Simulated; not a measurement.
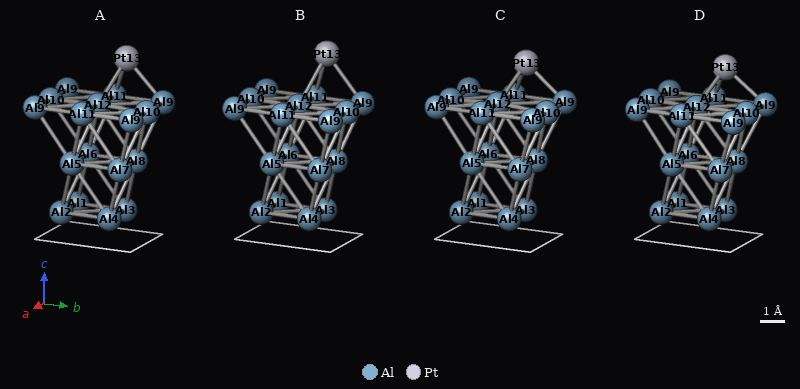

4 geometries from one constrained relaxation of a slab of composition Al₁₂Pt, in shuffled order. Style: ball-and-stick. Shown: the cell of the calculation, outlined in the plane, without the vacuum, slightly off an axis.

It is Pt on Al(111), set down by a guess. The run was meant to prepare an end point of a later path (adatom hop) calculation, from a guessed geometry; whether the relaxed structure still is that end point isn't judged here. 4 atoms are held fixed.

Method: DFT PBEsol, scalar-relativistic, plane waves, PAW. Set-up: plane-wave cutoff 420 eV; k-point mesh 3 × 3 × 1; occupations fermi dirac; smearing width 0.05 eV; no spin polarisation; atoms relaxed in a fixed cell; force threshold 0.03 eV/Å; at most 60 steps.

Question: Put them in the order of the run, from the start to the converged end.

Answer: B, A, C, D. They are steps 0, 1, 2, 5, at +1.222 eV per cell of the calculation, +0.464 eV per cell of the calculation, +75.1 meV per cell of the calculation relative to the last. The energy falls by 1.222 eV per cell of the calculation in 5 geometry steps. The largest force component left free by the constraints goes from 3.7 to 0.0047 eV/Å. The atom that moves furthest is Pt13 (0.59 Å at 9° to the normal (−c side)). Largest moves by element: Pt 0.59 Å, Al 0.13 Å. The lattice vectors keep their values. Near-neighbour distances that change, for instance: Al12–Pt13 2.727 → 2.361 Å, Al11–Pt13 2.639 → 2.360 Å, Al9–Pt13 2.633 → 2.360 Å, Al11–Al12 2.864 → 3.078 Å. Bond angles that change, for instance: Al11–Pt13–Al12 64.5° → 81.4°, Al9–Pt13–Al12 64.6° → 81.4°, Al9–Pt13–Al11 65.8° → 81.5°. Cost: 46 s on 1 thread of Arm Neoverse V1, with other jobs on the host, peak memory 0.54 GiB.

Limits of the set-up: the periodic images lie only 5.7 Å apart, so the values are limited by the cell's size.
